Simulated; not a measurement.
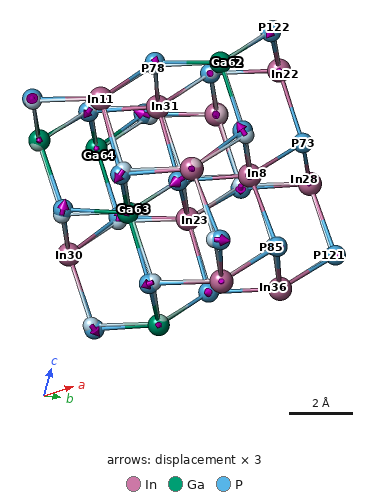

A relaxation of solid In40Ga24P64 (a generated structure, set up in P1). The starting structure is drawn faded, the final one solid; purple arrows show the displacements, magnified 3 times.

The picture is a ball-and-stick view of the atoms within 5.8 Å of the atom that moves most (axes of the cell of the calculation), seen from a free direction.

The calculation used DFT, PBEsol, PAW, plane waves. (plane-wave cutoff 420 eV; k-point mesh 1 × 1 × 1; mesh shifted by (0.5, 0.5, 0.5); no spin polarisation; cell relaxed at fixed shape; force threshold 0.03 eV/Å; at most 80 steps)

Question: Atoms of which element are displaced furthest, and by how much?

Answer: Phosphorus: up to 0.22 Å, against 0.12 Å for indium.

Question: What happened in the run?

Answer: The largest move is that of a P atom, 0.22 Å along [−1 −1 −1]. By element the largest moves are P 0.22 Å, In 0.12 Å, Ga 0.11 Å. The cell doesn't change. Among the contacts that change: Ga–P 2.517 → 2.353 Å, Ga–P 2.511 → 2.371 Å, Ga–P 2.498 → 2.362 Å, In–P 2.477 → 2.604 Å. Among the angles between lasting bonds that change: P–In–P 109.2° → 116.6°, P–In–P 106.5° → 111.5°, P–In–P 110.0° → 105.3°. The space group stays P1 (No. 1). After 5 geometry steps the energy has fallen by 6.528 eV per cell of the calculation. Largest force component: 1.9 eV/Å at the start, 0.011 eV/Å at the end. Pressure: 1.08 GPa at the start and 0.00 GPa at the end. Cost: 8.9 s on 1 × NVIDIA GB200 with 8 threads of Arm Neoverse-V2, peak memory 2.7 GiB.
